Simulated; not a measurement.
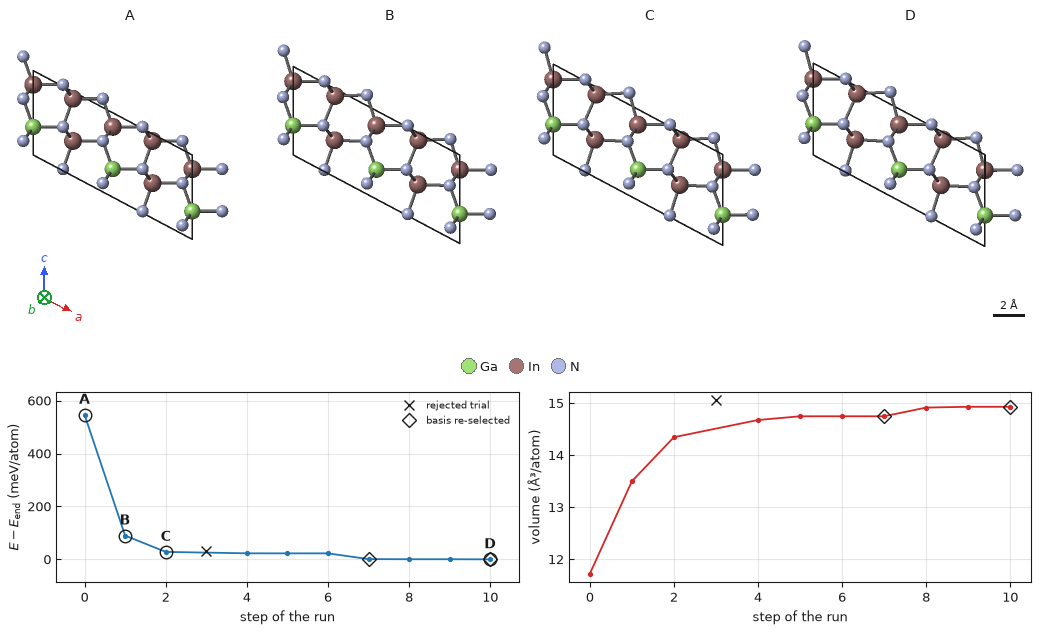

Frames of a relaxation of solid In$_{3}$GaN$_{4}$ (a generated structure, set up in Cm), marked on the history of the run. A ball-and-stick model of the conventional cell (2 times the calculation's cell), seen along the b axis. Lengths and directions refer to the drawn axes.

These are results of DFT, PBE, plane waves, PAW, not measurements.

Input file:
```yaml
crystal:
  lattice:
    - [5.9381636734, -1.6062733112, 0.0]
    - [5.9381636734, 1.6062733112, 0.0]
    - [-2.6069816451, 0.0, 4.9157923173]
  atoms:
    - { symbol: Ga, position: [1.0, 1.0, 0.3333333333] }
    - { symbol: In, position: [0.25, 0.25, 0.9166666667] }
    - { symbol: "N", position: [0.8125, 0.8125, 0.1458333333] }
    - { symbol: "N", position: [0.0625, 0.0625, 0.7291666667] }
    - { symbol: In, position: [0.5, 0.5, 0.8333333333] }
    - { symbol: In, position: [0.75, 0.75, 0.4166666667] }
    - { symbol: "N", position: [0.3125, 0.3125, 0.6458333333] }
    - { symbol: "N", position: [0.5625, 0.5625, 0.2291666667] }
kpoints:
  mp_grid: { grid: [8, 8, 6] }
hamiltonian:
  xc: pbe
scf:
  occupations: { method: fermi_dirac, width: 0.02 }
relax:
  f_tol: 0.005
  cell: {}
```

Launched with:
```bash
dft run input.yaml --threads 4 --pin off --max-ram 6451MiB --backend cpu --events-out ev --progress --plain --runs-dir out
```

> What happens along the run?

The energy falls by 546 meV per atom in 7 accepted moves (10 points after the start). The largest force component goes from 3.7 to 0.0017 eV/Å. The pressure goes from 58.85 to 0.01 GPa. The line search rejected the trial step at point 3 of the run, counted from 0. The SCF was repeated twice at an unchanged geometry on a basis and grid sized afresh for the cell, which shifted the energy by 21.7 meV per atom at most. The largest move relative to the cell is that of N8, 0.17 Å roughly along [1 0 3]. By element the largest moves are N 0.17 Å, In 0.07 Å, Ga 0.03 Å. The drawn cell changes as follows: a 11.876 → 12.820 Å (+7.9 %), b 3.213 → 3.485 Å (+8.5 %), c 5.564 → 6.052 Å (+8.8 %); the volume changes by +27.4 %. Some distances before and after: In5–N8 1.967 → 2.223 Å, In6–N8 1.967 → 2.206 Å, In2–N4 1.967 → 2.197 Å, N3–In6 1.967 → 2.180 Å. Among the angles between lasting bonds that change: In5–N8–In6 109.5° → 101.6°, N3–In6–N8 109.5° → 117.1°, Ga1–N8–Ga1 109.5° → 115.6°. The space group stays Cm (No. 8). Energy changes below include the shifts from bases selected anew. From step 0 to 1: N8 moves most (0.10 Å), volume +15.2 %, energy −456 meV per atom. From step 1 to 2: N8 moves most (0.06 Å), volume +6.3 %, energy −61.8 meV per atom. From step 2 to 10: In2 moves most (0.02 Å), volume +4.1 %, energy −28.1 meV per atom.

Timing: the PBE relaxation behind this (8 atoms in its input) took 2.3 min of wall time on 4 threads of Arm Neoverse V1, with a peak memory of 0.79 GiB. The host was shared, so the time is rough. The program was a development build.
